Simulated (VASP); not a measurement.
# What a change does: band-structure calculation on BN

System: BN (P2₁, 4 atoms in the cell).
Method of run 1: DFT, r2SCAN, plane waves, PAW (VASP 6.6.1).

The structure was built on a prototype by a generator. The geometry comes from this level: r2SCAN (a point of a series of strains). 

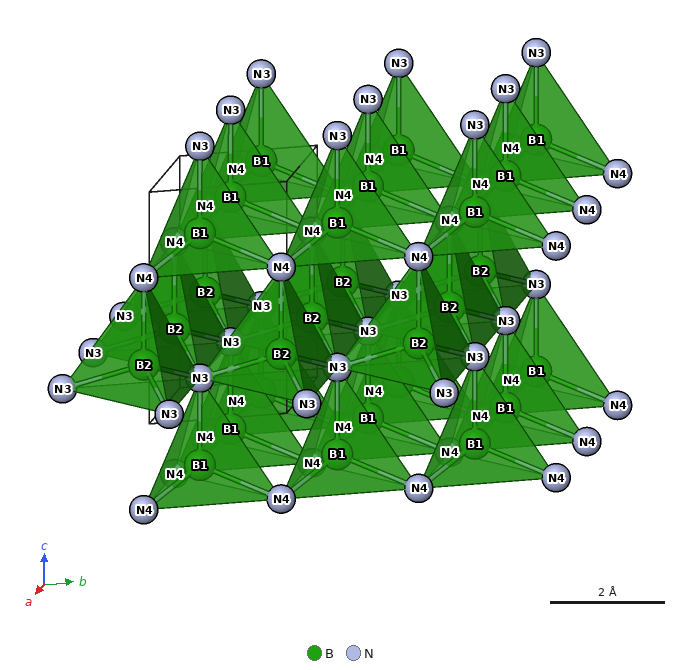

The structure as given in the input (polyhedral view of the cell of the calculation, repeated 3 × 3 × 1, seen slightly off an axis; polyhedra are completed across the faces of the cell; atoms are numbered from 1 in the order of the input).

**INCAR, run 1**
```
ENCUT = 520.000000
SIGMA = 0.010000
EDIFF = 1.00e-07
ALGO = Normal
METAGGA = R2SCAN
PREC = Accurate
IBRION = -1
ISIF = 2
ISMEAR = 0
NBANDS = 16
NELM = 120
NSW = 0
LASPH = .TRUE.
LCHARG = .FALSE.
LWAVE = .FALSE.
LREAL = .FALSE.
```

**KPOINTS, run 1**
```
KPOINTS created by Atomic Simulation Environment
0
Gamma
12 12 6
0 0 0
```

**KPOINTS_OPT, run 1**
```
special points
7
Reciprocal
0.0000000000 0.0000000000 0.0000000000 1
0.5000000000 0.0000000000 0.0000000000 1
0.3333333333 0.3333333333 0.0000000000 1
0.0000000000 0.0000000000 0.5000000000 1
0.5000000000 0.0000000000 0.5000000000 1
0.3333333333 0.3333333333 0.5000000000 1
0.1000000000 0.0000000000 0.0000000000 1
```

**POSCAR, run 1**
```
B  N
 1.0000000000000000
     2.5439499987000000    0.0254395000000000    0.0000000000000000
    -1.2499437461000000    2.1904055749000002    0.0000000000000000
     0.0000000000000000    0.0000000000000000    4.2078153393999997
 B   N
   2   2
Cartesian
  0.0157016177415480  1.4688721035107386  0.0009023532397620
  1.2783046348584517  0.7469729713892613  2.1048100229397617
  0.0109447823220683  1.4689090654184620  1.5770283990352378
  1.2830614702779317  0.7469360094815379  3.6809360687352379
```

**OSZICAR and lines of OUTCAR (run 1)**
```
N       E                     dE             d eps       ncg     rms          rms(c)
DAV:   1     0.326243044561E+02    0.32624E+02   -0.86042E+03  9496   0.100E+03
DAV:   2    -0.424371621482E+02   -0.75061E+02   -0.70197E+02 13584   0.238E+02
DAV:   3    -0.447599453343E+02   -0.23228E+01   -0.23177E+01 10928   0.383E+01
DAV:   4    -0.447656091952E+02   -0.56639E-02   -0.56635E-02 11560   0.216E+00
DAV:   5    -0.447656250891E+02   -0.15894E-04   -0.15894E-04 10776   0.105E-01    0.938E+00
DAV:   6    -0.382604343779E+02    0.65052E+01   -0.16817E+00 11808   0.110E+01    0.503E+00
DAV:   7    -0.382561327955E+02    0.43016E-02   -0.54056E-01 12424   0.578E+00    0.262E+00
DAV:   8    -0.382564454687E+02   -0.31267E-03   -0.34101E-02 11720   0.187E+00    0.329E-01
DAV:   9    -0.382535997173E+02    0.28458E-02   -0.44494E-03 12056   0.862E-01    0.975E-02
DAV:  10    -0.382537963102E+02   -0.19659E-03   -0.82036E-04 10176   0.233E-01    0.825E-02
DAV:  11    -0.382537599086E+02    0.36402E-04   -0.68515E-05  9880   0.899E-02    0.168E-02
DAV:  12    -0.382537608762E+02   -0.96760E-06   -0.14017E-05 12240   0.345E-02    0.422E-03
DAV:  13    -0.382537611153E+02   -0.23905E-06   -0.35022E-07 10664   0.543E-03    0.264E-03
DAV:  14    -0.382537611119E+02    0.33835E-08   -0.27718E-08  4752   0.205E-03
   1 F= -.38253761E+02 E0= -.38253761E+02  d E =-.376884E-81
       N       E                     dE             ncg
DAV:   1     0.636231910986E+04   -0.33669E+04      224
DAV:   2     0.579878625470E+04   -0.56353E+03      312
DAV:   3     0.578132051589E+04   -0.17466E+02      288
DAV:   4     0.578127339014E+04   -0.47126E-01      232
DAV:   5     0.578127328737E+04   -0.10277E-03      280
DAV:   6     0.578127328694E+04   -0.43227E-06      224
DAV:   7     0.578127328694E+04   -0.20100E-08      240
[... from OUTCAR:]
   NELECT =      16.0000    total number of electrons
 E-fermi :   7.6363
  free  energy   TOTEN  =       -38.2537611119 eV
  energy  without entropy=      -38.2537611119  energy(sigma->0) =      -38.25376111
```

For run 2 the input was changed thus:
```diff
-SIGMA = 0.010000
+SIGMA = 0.020000
-ALGO = Normal
-METAGGA = R2SCAN
+GGA = PE
-ISMEAR = 0
+ISMEAR = -1
```

What does this change do to the results?

The total energies belong to different methods, so their difference says nothing on which is more stable or more accurate. The gap on the mesh goes from 5.64 to 5.12 eV. The pressure goes from 1.23 to 5.04 GPa. The functional changes from R2SCAN to PBE. The SCF takes 13 iterations against 14.

**OSZICAR and lines of OUTCAR (run 2)**
```
N       E                     dE             d eps       ncg     rms          rms(c)
DAV:   1     0.384170108878E+02    0.38417E+02   -0.83755E+03  9504   0.975E+02
DAV:   2    -0.345048650950E+02   -0.72922E+02   -0.68278E+02 13640   0.230E+02
DAV:   3    -0.367626482746E+02   -0.22578E+01   -0.22529E+01 10800   0.371E+01
DAV:   4    -0.367679616554E+02   -0.53134E-02   -0.53130E-02 11624   0.206E+00
DAV:   5    -0.367679760982E+02   -0.14443E-04   -0.14443E-04 10528   0.985E-02    0.951E+00
DAV:   6    -0.349826137983E+02    0.17854E+01   -0.22359E+00 12016   0.136E+01    0.452E+00
DAV:   7    -0.348441844862E+02    0.13843E+00   -0.32411E-01 12152   0.458E+00    0.276E+00
DAV:   8    -0.348164492208E+02    0.27735E-01   -0.53514E-02 11296   0.189E+00    0.259E-01
DAV:   9    -0.348152422026E+02    0.12070E-02   -0.19299E-03 10904   0.524E-01    0.136E-01
DAV:  10    -0.348155158244E+02   -0.27362E-03   -0.48230E-04 11272   0.172E-01    0.255E-02
DAV:  11    -0.348155228732E+02   -0.70488E-05   -0.31882E-05 11864   0.548E-02    0.148E-02
DAV:  12    -0.348155241118E+02   -0.12386E-05   -0.56516E-06 11240   0.237E-02    0.198E-03
DAV:  13    -0.348155242009E+02   -0.89127E-07   -0.15978E-07  8616   0.418E-03
   1 F= -.34815524E+02 E0= -.34815524E+02  d E =-.111114E-12
       N       E                     dE             ncg
DAV:   1     0.639717774991E+04   -0.33321E+04      224
DAV:   2     0.585859962002E+04   -0.53858E+03      312
DAV:   3     0.584179526684E+04   -0.16804E+02      280
DAV:   4     0.584174951593E+04   -0.45751E-01      240
DAV:   5     0.584174940865E+04   -0.10728E-03      280
DAV:   6     0.584174940815E+04   -0.49835E-06      224
DAV:   7     0.584174940814E+04   -0.31341E-08      224
[... from OUTCAR:]
   NELECT =      16.0000    total number of electrons
 E-fermi :   8.1186
  free  energy   TOTEN  =       -34.8155242009 eV
  energy  without entropy=      -34.8155242009  energy(sigma->0) =      -34.81552420
```

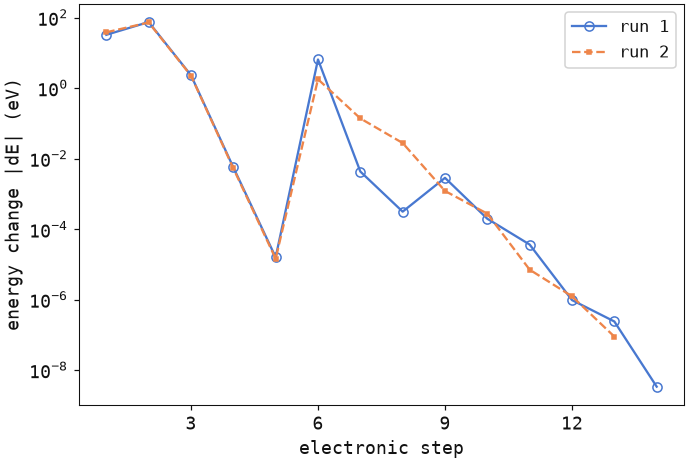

Convergence of the two runs: energy change |dE| against the electronic step. Run 1 takes 14 steps in all, and run 2 takes 13.

**The two runs side by side**

| quantity | run 1 | run 2 |
| --- | --- | --- |
| outcome | converged | converged |
| free energy per atom (eV) | −9.5634 | −8.7039 |
| gap on the mesh (eV) | 5.64 | 5.12 |
| pressure (GPa) | 1.23 | 5.04 |
| largest force (eV/Å) | 0.005 | 0.021 |
| SCF iterations | 14 | 13 |
| irreducible k-points | 296 | 296 |

For run 2: The cell is under a pressure of 5.0 GPa at this level, so it is not at its volume of zero pressure.
